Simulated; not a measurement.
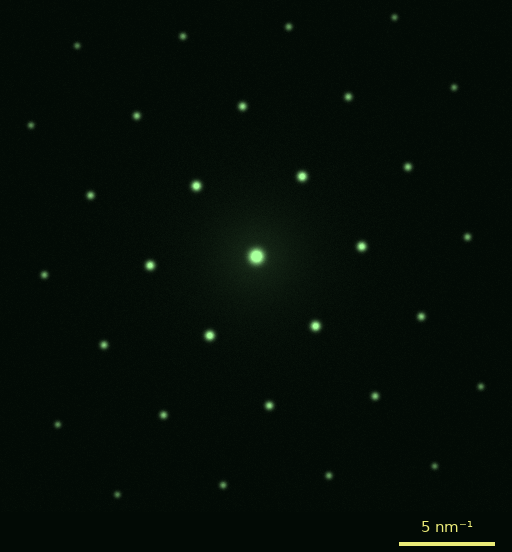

Kinematic zone-axis pattern, calculated for 80 keV electrons with B = 0.5 Å².

Candidate phases (model or computed cells):
A. Ni, space group Fm-3m (No. 225), a = 3.571 Å
B. Ni, space group Fd-3m (No. 227), a = 5.018 Å
C. Ni, space group Im-3m (No. 229), a = 2.828 Å
D. Ni, space group Fd-3m (No. 227), a = 5.007 Å

Identify the phase and the zone axis.

Candidate A (Ni), along [110] or an equivalent direction. The spots form a centred rectangular net with both shortest vectors at d = 2.06 Å, 70.5° apart. They index as -1 1 -1 and -1 1 1; no zone of the other candidates with indices up to 3 has this net.

Cost: 4 timed runs behind this needed 6.7 s to 3.1 min of wall time each, on 2 to 4 threads of Arm Neoverse V1 or Arm Neoverse V2 (where recorded). Some hosts were shared, and the program was a development build.
